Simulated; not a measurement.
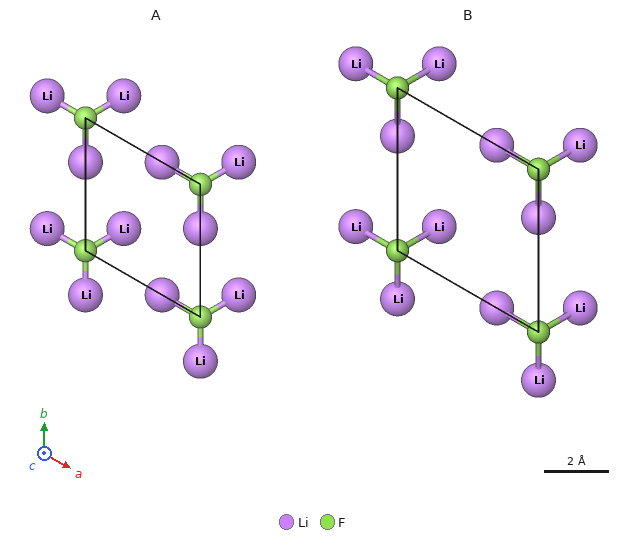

Two geometries of a crystal of Li3F (built on the random type) (coarse preliminary run), drawn at one scale. One is the start of a relaxation, the other its converged end. The picture is a ball-and-stick view of the cell of the calculation, seen along the c axis.

The calculation used DFT PBE, scalar-relativistic, plane waves, PAW. (plane-wave cutoff 420 eV; k-point mesh 6 × 6 × 6; occupations gaussian; smearing width 0.1 eV; no spin polarisation; cell and atoms relaxed; force threshold 0.04 eV/Å; at most 70 steps)

Which of the two is the end point?

Structure B is the relaxed one. Case: random cell with space group P31m (No. 157). Over 14 accepted moves (17 points after the start) the energy falls by 756 meV per atom. The largest force component goes from 3 to 0.0089 eV/Å. The pressure goes from 27.29 to 0.12 GPa. The line search rejected the trial step at point 14 of the run, counted from 0. The SCF was repeated twice at an unchanged geometry on a basis and grid sized afresh for the cell, which shifted the energy by 34.4 meV per atom at most. The atom that moves furthest relative to the cell is the F atom (0.75 Å along +c). By element the largest moves are F 0.75 Å, Li 0.31 Å. The drawn cell changes as follows: a = b 4.204 → 5.158 Å (+22.7 %), c 3.398 → 2.650 Å (−22.0 %); the volume changes by +17.4 %. Some distances before and after: F–Li 3.287 → 2.021 Å, Li–Li 2.427 → 3.158 Å, F–Li 1.464 → 2.021 Å, Li–Li 2.427 → 2.643 Å. New near contacts form: F–Li (3.29 → 2.02 Å). Among the angles between lasting bonds that change: Li–F–Li 111.9° → 81.7°. The space group (tolerance 0.01 Å) goes from P31m (No. 157) to P-62m (No. 189).

Timing: the PBE cell relaxation behind this (4 atoms in its input) took 45 s (wall time) on one thread of Arm Neoverse V2, with a peak memory of 0.32 GiB. Launch command: `dft run input.yaml --threads 1 --pin off --max-ram 2560MiB --backend cpu --events-out ev --progress --plain --runs-dir out`. The host was shared with other jobs. The program was a development build.
